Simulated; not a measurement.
Geometry relaxation, with input and output: YbTl₃

The run: geometry relaxation of YbTl₃ (4 atoms in the cell). Method and program: DFT PBE, scalar-relativistic, plane waves, PAW, no spin polarisation.

The structure was built on a prototype by a generator; it need not be a known phase. Figures and captions count atoms from 1; the log counts them from 0 in places.

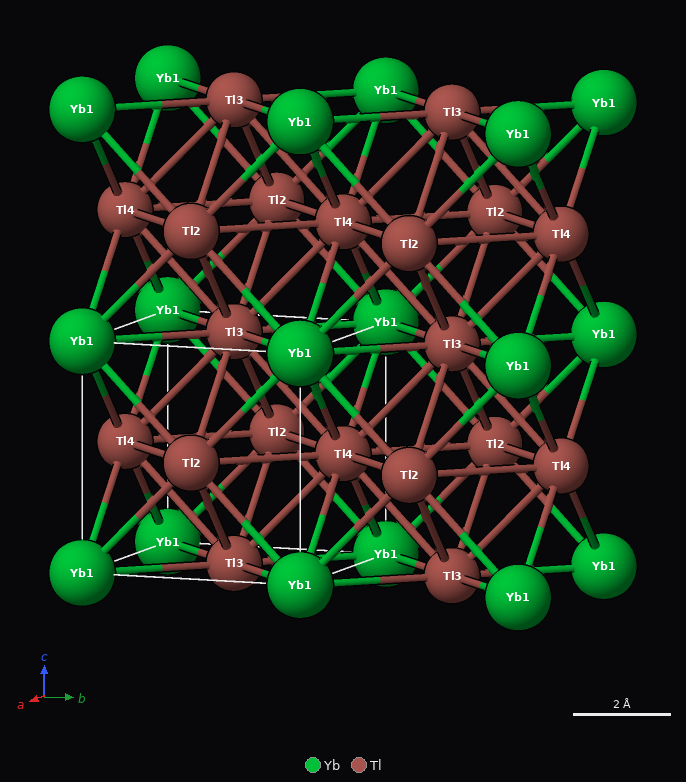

Fig. 1: The input geometry (ball-and-stick view of the cell of the calculation, repeated 1 × 2 × 2, seen slightly off an axis; atoms are numbered from 1 in the order of the input). An atom can appear more than once, as a periodic image. Near neighbours in the periodic cell (some may lie outside the picture): Yb has 12 Tl at 3.42 Å; Tl has 8 Tl at 3.42 Å and 4 Yb at 3.42 Å.

The input
```yaml
crystal:
  lattice:
    - [4.8433993465, 0.0, 0.0]
    - [0.0, 4.8433993465, 0.0]
    - [0.0, 0.0, 4.8433993465]
  atoms:
    - { symbol: Yb, position: [0.0, 0.0, 0.0] }
    - { symbol: Tl, position: [0.0, 0.5, 0.5] }
    - { symbol: Tl, position: [0.5, 0.5, 0.0] }
    - { symbol: Tl, position: [0.5, 0.0, 0.5] }
basis:
  ecutwfc: 420
kpoints:
  mp_grid: { grid: [6, 6, 6] }
hamiltonian:
  xc: pbe
scf:
  occupations: { method: gaussian, width: 0.05 }
output:
  forces: true
  stress: true
  eigenvalues: true
  write_density: true
  write_potential: true
  elf: true
  volumetric_format: npy
relax:
  adjacent_minimum: "off"
  f_tol: 0.005
  max_steps: 80
  cell: { stress_tol: 0.05 }
```

Machine: 8 threads of Arm Neoverse V1, 24 GiB of memory available, shared host.

Command:
```bash
dft run input.yaml --threads 8 --pin off --max-ram 14336MiB --backend cpu --events-out ev --progress --plain --runs-dir out
```

The program's output
```
Engine: dft, aarch64-unknown-linux-gnu
Pseudopotentials: kind: paw
Pseudopotential: Yb, paw, valence charge 24, recommended cutoff 420 eV (normal), Yb.paw
Pseudopotential: Tl, paw, valence charge 13, recommended cutoff 420 eV (normal), Tl.paw
Functional definition: PBE
  parameter kappa = 0.804
  parameter beta = 0.06672455060314922
  exchange = pbe_x(kappa = kappa, mu = beta*pi^2/3)
  correlation = pbe_c(beta = beta)
Crystal: 4 atoms, lattice volume = 113.619 Å³
Basis set: ecut = 420 eV, 2205 PW (Γ), exchange–correlation on 72×72×72 points (8 copies of the dense FFT grid, shifted against one another)
Bands: 38, of which v1, the nominal top of the filled ones, is band 32 counted from 1 (31 counted from 0)
Symmetry: 48 space group operations
Space group: Pm-3m (ITA 221), of the structure as read, at distance tolerance 4.8e-5 Å
k-points: 20 of 216
Non-local potential: Yb, projectors of the file, l = 0: 3, l = 1: 2, l = 2: 2, l = 3: 3
Non-local potential: Tl, projectors of the file, l = 0: 2, l = 1: 2, l = 2: 2, l = 3: 1
PAW form: soft (Blöchl's): semilocal exchange-correlation on the pseudo side does not see the compensation charge
PAW one-centre angular grid: Yb, 590 points (default); XC on 64 Gauss nodes
PAW one-centre angular grid: Tl, 590 points (default); XC on 64 Gauss nodes
Initial density: superposition of atomic densities (neutral atoms: chi_scale 0, normalization atom), corrected by the library's trained network
Initial wavefunctions: pseudopotential atomic-orbital guess
Functional: x = pbe(κ = 0.804, μ = 0.2195149727645171), c = pbe(β = 0.06672455060314922)
SCF iter   1: F=—  HF=-48128.350440 eV  |F-HF|=—  |Δ(HF+E_count)|=         —  Δρ=1.17e-2  dr2=1.60e-1  ethr=1.77e-3  ⟨swp⟩=6.8  Hψ=3047  notcnv=0
preconditioner: auto → Kerker (q_TF=auto, 2.473 Å⁻¹)  [metal: Δε(μ)=0.051 eV  Ē_g=11.452 eV  σ=0.050 eV  W_gap=0.50  n_scr=26 (ndim 8)  ℏωp=27.2 eV  f_vac=0.000  D(μ)=3.34/eV (n_scr^D=26)]
SCF iter   2: F=—  HF=-48128.334851 eV  |F-HF|=—  |Δ(HF+E_count)|=   1.56e-2  Δρ=2.46e-3  dr2=1.25e-2  ethr=2.54e-4  ⟨swp⟩=2.0  Hψ=1391  notcnv=0  defer=20
preconditioner: auto → Resta (q_TF=auto, 2.473 Å⁻¹)  ε∞=6.7  [insulator: Δε(μ)=0.057 eV  Ē_g=11.419 eV  σ=0.050 eV  W_gap=0.55  n_scr=26 (ndim 8)  ℏωp=27.2 eV  f_vac=0.000  D(μ)=3.02/eV (n_scr^D=18)  ε∞_Penn≈6.7]
SCF iter   3: F=—  HF=-48128.331475 eV  |F-HF|=—  |Δ(HF+E_count)|=   3.38e-3  Δρ=1.29e-3  dr2=3.98e-3  ethr=1.98e-5  ⟨swp⟩=1.8  Hψ=977  notcnv=0  defer=20
SCF iter   4: F=—  HF=-48128.330514 eV  |F-HF|=—  |Δ(HF+E_count)|=   9.62e-4  Δρ=3.84e-4  dr2=1.36e-4  ethr=6.31e-6  ⟨swp⟩=2.0  Hψ=993  notcnv=0  defer=20
SCF iter   5: F=—  HF=-48128.330582 eV  |F-HF|=—  |Δ(HF+E_count)|=   6.81e-5  Δρ=2.27e-4  dr2=8.21e-5  ethr=2.17e-7  ⟨swp⟩=2.0  Hψ=1227  notcnv=0  defer=20
SCF iter   6: F=—  HF=-48128.330583 eV  |F-HF|=—  |Δ(HF+E_count)|=   1.18e-6  Δρ=2.39e-5  dr2=1.35e-6  ethr=1.30e-7  ⟨swp⟩=1.6  Hψ=758  notcnv=0  defer=20
SCF iter   7: F=—  HF=-48128.330582 eV  |F-HF|=—  |Δ(HF+E_count)|=   6.88e-7  Δρ=1.81e-5  dr2=4.50e-7  ethr=2.15e-9  ⟨swp⟩=2.0  Hψ=1359  notcnv=0  defer=20
SCF iter   8: F=-48128.330582 eV  HF=-48128.330582 eV  |F-HF|=9.46e-10  |Δ(HF+E_count)|=   2.57e-8  Δρ=1.88e-6  dr2=4.81e-9  ethr=1.59e-10  ⟨swp⟩=13.3  Hψ=6600  notcnv=0
SCF 1 converged in 8 iterations: F = -48128.330582 eV  dr2 = 4.81e-9
  greatest PAW one-centre occupation: 0.996 electrons in one spin orbital (limit 2), on the Yb atom at site 0 (counted from 0), in its partial waves of l = 0
relax step   1: F+E_penalty+E_count = -48128.33058213 eV  Δ(F+E_penalty+E_count) = +0.000e0 eV  max|allowed force component| = 4.543e-29 eV/Å  Δτ_max = 0.0000 Å  P = -0.093 GPa  Ω = 113.619 Å³  (8 SCF iters, dr2 threshold 1.00e-7 eV, accepted)
Crystal: 4 atoms, lattice volume = 113.345 Å³
Initial density: handed on by an earlier stage of this run
Initial wavefunctions: those handed on with the density
iter 1 solved again at ethr=1.17e-7 eV; its pass at ethr=3.10e-3 eV (dr2=7.34e-5 eV) is discarded
SCF iter   1: F=—  HF=-48128.330763 eV  |F-HF|=—  |Δ(HF+E_count)|=         —  Δρ=1.81e-4  dr2=3.22e-5  ethr=1.17e-7  ⟨swp⟩=2.0  Hψ=3562  notcnv=0
preconditioner: auto → Resta (q_TF=auto, 2.474 Å⁻¹)  ε∞=6.7  [insulator: Δε(μ)=0.065 eV  Ē_g=11.439 eV  σ=0.050 eV  W_gap=0.61  n_scr=26 (ndim 8)  ℏωp=27.2 eV  f_vac=0.000  D(μ)=2.93/eV (n_scr^D=18)  ε∞_Penn≈6.7]
SCF iter   2: F=—  HF=-48128.330768 eV  |F-HF|=—  |Δ(HF+E_count)|=   4.58e-6  Δρ=7.87e-5  dr2=6.97e-6  ethr=5.12e-8  ⟨swp⟩=2.0  Hψ=1039  notcnv=0
SCF iter   3: F=—  HF=-48128.330757 eV  |F-HF|=—  |Δ(HF+E_count)|=   1.05e-5  Δρ=2.01e-5  dr2=5.16e-7  ethr=1.11e-8  ⟨swp⟩=2.2  Hψ=1269  notcnv=0
SCF iter   4: F=—  HF=-48128.330757 eV  |F-HF|=—  |Δ(HF+E_count)|=   1.55e-7  Δρ=3.02e-6  dr2=1.29e-8  ethr=8.19e-10  ⟨swp⟩=2.1  Hψ=1327  notcnv=0
iter 5 did not close the SCF: its close was put off for the readings that it lacked (scf_convergence_deferred on its scf_iter line)
SCF iter   5: F=-48128.330757 eV  HF=-48128.330757 eV  |F-HF|=4.34e-9  |Δ(HF+E_count)|=   4.54e-9  Δρ=1.45e-6  dr2=3.64e-9  ethr=2.04e-11  ⟨swp⟩=2.6  Hψ=1437  notcnv=0
SCF iter   6: F=-48128.330757 eV  HF=-48128.330757 eV  |F-HF|=5.09e-11  |Δ(HF+E_count)|=  4.15e-10  Δρ=4.17e-7  dr2=1.65e-10  ethr=5.78e-12  ⟨swp⟩=5.8  Hψ=4939  notcnv=0
SCF 2 converged in 6 iterations: F = -48128.330757 eV  dr2 = 1.65e-10
relax step   2: F+E_penalty+E_count = -48128.33075719 eV  Δ(F+E_penalty+E_count) = -1.751e-4 eV  max|allowed force component| = 1.436e-29 eV/Å  Δτ_max = 0.0000 Å  P = -0.010 GPa  Ω = 113.345 Å³  energy of the carried Pulay correction = +8.709e-5 eV  (6 SCF iters, dr2 threshold 2.15e-8 eV, accepted)
Initial wavefunctions: pseudopotential atomic-orbital guess (no wavefunctions were taken with the density)
iter 1 solved again at ethr=3.32e-7 eV; its pass at ethr=3.10e-3 eV (dr2=2.09e-4 eV) is discarded
SCF iter   1: F=—  HF=-48128.330648 eV  |F-HF|=—  |Δ(HF+E_count)|=         —  Δρ=1.07e-5  dr2=8.98e-8  ethr=3.32e-7  ⟨swp⟩=3.6  Hψ=5367  notcnv=0
eigensolver tolerance schedule: the retry pair's looser diagonalisation over-reported the residual by 2329.38 of it (diagonalisation noise at 0.33 of the residual, at the tolerance the schedule requests for it); recorded, not acted on — ethr = c·dr2/N_el stays at c = 1.0e-1
preconditioner: auto → Resta (q_TF=auto, 2.474 Å⁻¹)  ε∞=6.7  [insulator: Δε(μ)=0.065 eV  Ē_g=11.441 eV  σ=0.050 eV  W_gap=0.61  n_scr=26 (ndim 8)  ℏωp=27.2 eV  f_vac=0.000  D(μ)=2.93/eV (n_scr^D=18)  ε∞_Penn≈6.7]
SCF iter   2: F=—  HF=-48128.330659 eV  |F-HF|=—  |Δ(HF+E_count)|=   1.11e-5  Δρ=8.06e-6  dr2=5.99e-8  ethr=1.43e-10  ⟨swp⟩=3.4  Hψ=1933  notcnv=0
SCF iter   3: F=—  HF=-48128.330659 eV  |F-HF|=—  |Δ(HF+E_count)|=   3.53e-9  Δρ=3.70e-6  dr2=1.22e-8  ethr=9.51e-11  ⟨swp⟩=1.0  Hψ=760  notcnv=0
SCF iter   4: F=—  HF=-48128.330659 eV  |F-HF|=—  |Δ(HF+E_count)|=  2.98e-10  Δρ=1.12e-6  dr2=1.19e-9  ethr=1.93e-11  ⟨swp⟩=1.9  Hψ=1016  notcnv=0
SCF iter   5: F=—  HF=-48128.330659 eV  |F-HF|=—  |Δ(HF+E_count)|=  1.24e-10  Δρ=3.58e-7  dr2=1.23e-10  ethr=1.89e-12  ⟨swp⟩=2.0  Hψ=993  notcnv=0
SCF iter   6: F=-48128.330659 eV  HF=-48128.330659 eV  |F-HF|=0.00e0  |Δ(HF+E_count)|=  7.28e-12  Δρ=6.61e-8  dr2=3.70e-12  ethr=1.00e-12  ⟨swp⟩=6.8  Hψ=4177  notcnv=0
SCF 3 converged in 6 iterations: F = -48128.330659 eV  dr2 = 3.70e-12
relax step   3: F+E_penalty+E_count = -48128.33065949 eV  Δ(F+E_penalty+E_count) = +9.770e-5 eV  max|allowed force component| = 1.967e-29 eV/Å  Δτ_max = 0.0000 Å  P = -0.010 GPa  Ω = 113.345 Å³  stress off target by 1.01e-2 GPa  SCF on the basis re-selected at this cell (its energy is not comparable with the rows above)  (6 SCF iters)
```

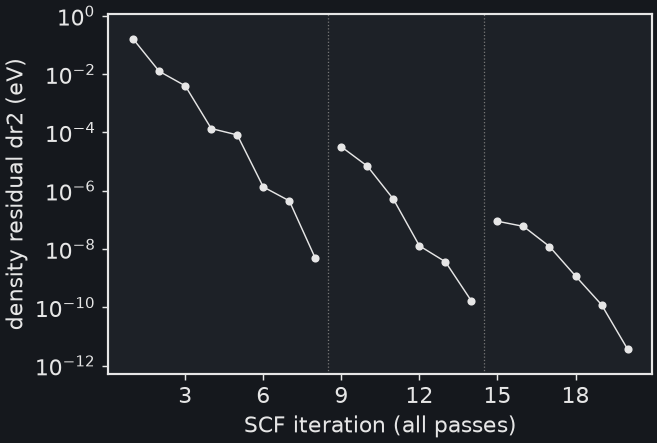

Fig. 2: Convergence of the self-consistent field: density residual dr2 against the SCF iteration. The dotted lines part the SCF passes of the relaxation: geometry steps, rejected trials and re-solves on a re-selected basis. The passes take 8, 6 and 6 iterations.

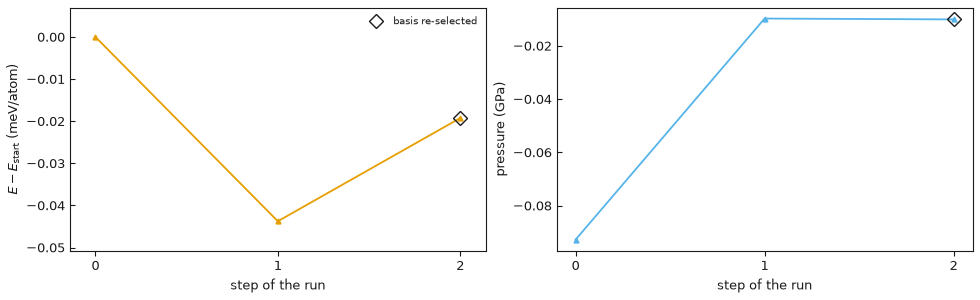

Fig. 3: Progress of the relaxation, step by step (the first geometry is step 0 here and step 1 in the log). No atom moves by more than 0.005 Å relative to the cell. Cell: a = b = c 4.843 → 4.839 Å (−0.1 %). Volume −0.2 %. The space group stays Pm-3m (No. 221). The energy falls by next to nothing (0.0 meV per atom) in 1 geometry step. All forces vanish by symmetry, so only the cell relaxes. Pressure: −0.09 GPa at the start and −0.01 GPa at the end. A last SCF at the same geometry on a re-selected plane-wave basis shifts the energy by +0.0 meV per atom.

```
basis re-selected at this cell: Δ(F+E_penalty+E_count) = +9.770e-5 eV, ΔP = -0.000 GPa vs the last step (what re-selecting the basis moved, of the pressure what is left beyond the Pulay correction that the steps carried, after the strain that the cell walked since its last selection, with what the two solves' SCF thresholds leave and, on support functions, any second-order correction that the steps lacked; it is no measure of the basis error at this ecutwfc). This SCF's stress stands 1.01e-2 GPa from its target on what of the cell is left free (relax.cell.stress_tol is 5.00e-2 GPa) and its largest allowed force component is 1.97e-29 eV/Å (relax.f_tol is 5.00e-3 eV/Å): within both
SCF converged after 6 iterations
Free energy (F): -48128.330659 eV
Harris-Foulkes:  -48128.330659 eV  (|F-HF|=0.00e0)
Internal energy: -48128.326995 eV  (E = F + TS)
E sigma→0 (E₀):  -48128.328827 eV
Entropy (-TS):   -0.003664 eV (-0.916 meV/atom)
Fermi energy:    11.312530 eV
--- Per-component energies (eV) ---
  E_band       = 77.592915
  E_kinetic    = 1357.273182
  E_local      = -8974.409379  (includes V_loc(G=0)·N_el)
  E_nonlocal   = 1501.166966
  E_hartree    = 3764.627723
  E_xc         = -854.904307
  E_vxc        = -629.585785  (∫ρ·V_xc dr)
  E_paw        = -37849.527965  (= ΣΔE_a)
  E_vpaw       = -706.107818  (= ΣTr[D̂ρ^β])
  E_aug_tail   = 0.000104  (compensation charges beyond the density's cutoff)
  E_ewald      = -7072.553321
  E_smearing   = -0.003664  (= −TS)
  E_closure    = 0.000000  (closes the sum)
  Σ components = -48128.330659   (vs F -48128.330659, Δ=0.00e0)
--- Forces (eV/Å), atoms counted from 1 ---
  atom   1  Yb     0.00000000     0.00000000     0.00000000
  atom   2  Tl    -0.00000000    -0.00000000     0.00000000
  atom   3  Tl     0.00000000     0.00000000     0.00000000
  atom   4  Tl     0.00000000     0.00000000    -0.00000000
  max |Σ_I F_I| component: 1.45e-29 eV/Å
--- Stress (GPa, compression-positive) ---
       -0.010070      -0.000000      -0.000000
        0.000000      -0.010070      -0.000000
       -0.000000      -0.000000      -0.010070
  P = ⅓ Tr σ = -0.0101 GPa (-0.101 kbar)
--- Band table (eV; the first three rows and the last of 20) ---
  k-point 0: bands = ["-40.2635", "-12.6460", "-12.6460", "-12.6460", "-0.4599", "-0.4494", "-0.4494", "-0.4494", "-0.2553", "-0.2553", "-0.0090", "-0.0090", "-0.0090", "0.1601", "0.1601", "0.3210", "0.3944", "0.3944", "0.3944", "1.8783", "7.4600", "7.4600", "10.1343", "10.1343", "10.1343", "10.9513", "10.9513", "10.9513", "10.9817", "11.0836", "11.0836", "11.0836", "13.9450", "14.8893", "14.8893", "14.8893", "14.9429", "14.9429"]
  k-point 1: bands = ["-40.2634", "-12.6497", "-12.6461", "-12.6461", "-0.4377", "-0.4204", "-0.4036", "-0.4036", "-0.2419", "-0.2171", "-0.0210", "-0.0058", "-0.0058", "0.1301", "0.1609", "0.2928", "0.3315", "0.3315", "0.3945", "2.0777", "6.5742", "7.5396", "10.2646", "10.2646", "10.6758", "10.9543", "10.9543", "10.9574", "10.9821", "11.0797", "11.0797", "11.1480", "13.3144", "14.0285", "14.0285", "14.5594", "14.8841", "15.1634"]
  k-point 2: bands = ["-40.2634", "-12.6572", "-12.6464", "-12.6464", "-0.4120", "-0.3237", "-0.2766", "-0.2766", "-0.2110", "-0.1213", "-0.0475", "-0.0035", "-0.0035", "0.0462", "0.1583", "0.1748", "0.1748", "0.2213", "0.3945", "2.6631", "5.1257", "7.7286", "10.5609", "10.5609", "10.9595", "10.9595", "10.9633", "10.9829", "10.9866", "11.0524", "11.0524", "11.6949", "11.9822", "13.3831", "13.3831", "14.7622", "14.8738", "15.5628"]
  k-point 19: bands = ["-40.2632", "-12.6551", "-12.6551", "-12.6551", "-0.3531", "-0.3245", "-0.3245", "-0.3245", "-0.1966", "-0.1966", "-0.1966", "0.0489", "0.0489", "0.0489", "0.0646", "0.0646", "0.3332", "0.3332", "0.3332", "5.7016", "5.7016", "5.7016", "8.4275", "9.3728", "9.3728", "9.3728", "10.9837", "10.9837", "10.9837", "10.9980", "10.9980", "10.9980", "11.0156", "12.8289", "15.6861", "15.6861", "16.3936", "16.3936"]
--- Relaxed structure (2 steps of the walk, 2 accepted, 1 SCFs on fresh bases) ---
  F+E_penalty+E_count = -48128.33065949 eV   max|allowed force component| = 1.967e-29 eV/Å   (the final SCF, on the basis selected at the relaxed cell)
  cell:  # Å, volume = 113.3445 Å³
    - [4.8394968539133005, 3.209883240645393e-35, -6.419766481290786e-35]
    - [3.209883240645393e-35, 4.8394968539133005, 0.0]
    - [-3.209883240645393e-35, 0.0, 4.8394968539133005]
  atoms:
    - { symbol: Yb, position: [-2.513455854232436e-88, -1.97396223245494e-37, -1.0355211711239029e-37] }
    - { symbol: Tl, position: [0.0, 0.5, 0.5] }
    - { symbol: Tl, position: [0.5, 0.5, 1.5532817566858546e-37] }
    - { symbol: Tl, position: [0.5, 6.148406953548133e-38, 0.5] }
```

Trajectory as extended XYZ (Å, eV, eV/Å), 3 frames, from step=1 to step=3
```
4
Lattice="4.8434 0.0000 0.0000 0.0000 4.8434 0.0000 0.0000 0.0000 4.8434" Properties=species:S:1:pos:R:3:forces:R:3 step=1 energy=-48128.33058 pressure_GPa=-0.09
Yb    0.0000    0.0000    0.0000    0.0000   0.0000   0.0000
Tl    0.0000    2.4217    2.4217    0.0000   0.0000   0.0000
Tl    2.4217    2.4217    0.0000    0.0000   0.0000   0.0000
Tl    2.4217    0.0000    2.4217    0.0000   0.0000   0.0000
4
Lattice="4.8395 0.0000 0.0000 0.0000 4.8395 0.0000 0.0000 0.0000 4.8395" Properties=species:S:1:pos:R:3:forces:R:3 step=2 energy=-48128.33076 pressure_GPa=-0.01
Yb    0.0000    0.0000    0.0000    0.0000   0.0000   0.0000
Tl    0.0000    2.4197    2.4197    0.0000   0.0000   0.0000
Tl    2.4197    2.4197    0.0000    0.0000   0.0000   0.0000
Tl    2.4197    0.0000    2.4197    0.0000   0.0000   0.0000
4
Lattice="4.8395 0.0000 0.0000 0.0000 4.8395 0.0000 0.0000 0.0000 4.8395" Properties=species:S:1:pos:R:3:forces:R:3 step=3 energy=-48128.33066 pressure_GPa=-0.01
Yb    0.0000    0.0000    0.0000    0.0000   0.0000   0.0000
Tl    0.0000    2.4197    2.4197    0.0000   0.0000   0.0000
Tl    2.4197    2.4197    0.0000    0.0000   0.0000   0.0000
Tl    2.4197    0.0000    2.4197    0.0000   0.0000   0.0000
```

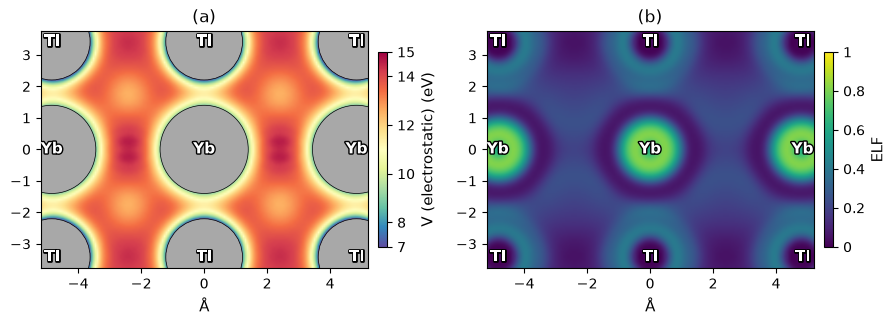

Fig. 4: (a) electrostatic potential (local pseudopotential plus Hartree) felt by an electron; (b) electron localisation function on the (110) plane of the conventional cell. Grey discs, where drawn, cover atomic cores. Yb–Tl (3.42 Å): the ELF is about 0.20 at the midpoint and 0.05 at its lowest between the atoms; no shared electron pair. The strong features right at Yb lie inside the PAW spheres (semicore, d or f shells) and say nothing about bonding. Outside the cores the potential energy rises away from the atoms and is highest about 2.3 Å from the nearest atoms; outside the discs it spans about 7 eV, and its zero is arbitrary. The fields are those of the smooth PAW valence density.

Key numbers

```tsv
quantity	value
outcome	converged
space group (tolerance 0.01 Å)	Pm-3m (221)
electrons treated	63
free energy	−48128.3307 eV
Fermi energy	11.313 eV
gap on the k-point mesh	none (metallic)
pressure	−0.01 GPa
final volume	113.34 Å³
largest force (length of the vector) at the end	under 0.001 eV/Å
final cell	a = 4.839 Å, b = 4.839 Å, c = 4.839 Å, α = 90.00°, β = 90.00°, γ = 90.00°
wall time	3 s (CPU time 20 s)
peak memory	0.58 GiB
```

Remarks

Spin–orbit coupling is left out, which matters for Tl.
